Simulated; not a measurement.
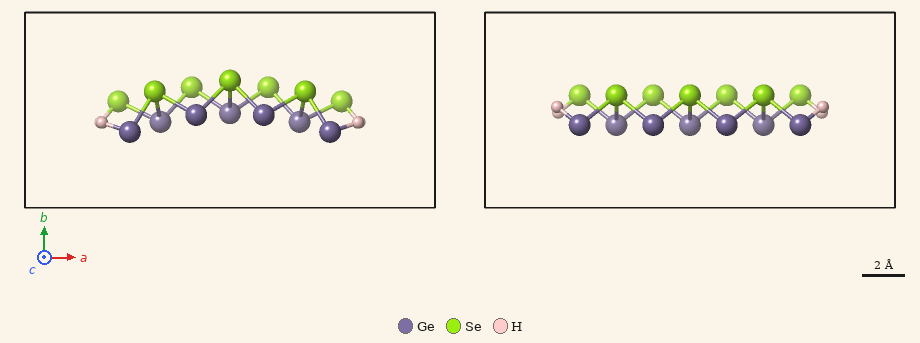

Two geometries of a wire of composition Ge7H4Se7, drawn at one scale. One is the start of a relaxation, the other its converged end. The picture is a ball-and-stick view of the cell of the calculation, with the vacuum cut short, seen along the c axis.

These are results of DFT PBEsol, scalar-relativistic, plane waves, PAW, not measurements. Set-up: plane-wave cutoff 420 eV; k-point mesh 1 × 1 × 6; occupations gaussian; smearing width 0.05 eV; no spin polarisation; cell relaxed at fixed a, b, alpha, beta, gamma; force threshold 0.02 eV/Å; at most 45 steps.

Question: Which one is relaxed?

Answer: The left one is the relaxed one. Case: armchair ribbon, 7 formula units a period, edges capped with H. Over 16 accepted moves (17 points after the start) the energy falls by 0.160 eV per cell of the calculation. Largest force component: 0.79 eV/Å at the start, 0.013 eV/Å at the end. At 1 point the geometry stayed and the basis and grid were re-selected for the new cell (energy shift of 0.3 meV per cell of the calculation at most each time). The largest moves relative to the structure's centre, 0.80 Å, are those of H atoms. Largest moves by element: H 0.80 Å, Se 0.72 Å, Ge 0.60 Å. Along the periodic axis the drawn cell goes c 6.212 → 6.190 Å (−0.4 %). Near-neighbour distances that change, for instance: Ge–H 1.540 → 1.605 Å, Ge–Se 2.527 → 2.569 Å, Ge–Se 2.527 → 2.509 Å, H–Se 1.470 → 1.487 Å. Among the angles between lasting bonds that change: Ge–Se–Ge 90.4° → 81.0°, Ge–Se–Ge 90.4° → 83.1°, Ge–Se–Ge 90.4° → 84.7°.

A run of the PBEsol cell relaxation behind this (18 atoms in its input) took 8.2 min of wall time on 4 threads of Intel Xeon Platinum 8488C (Sapphire Rapids), with a peak memory of 3 GiB. Launch command: `dft run input.yaml --threads 4 --pin off --max-ram 9216MiB --backend cpu --events-out ev --progress --plain --runs-dir out`. The host was shared, so the time is rough. The program was a development build.
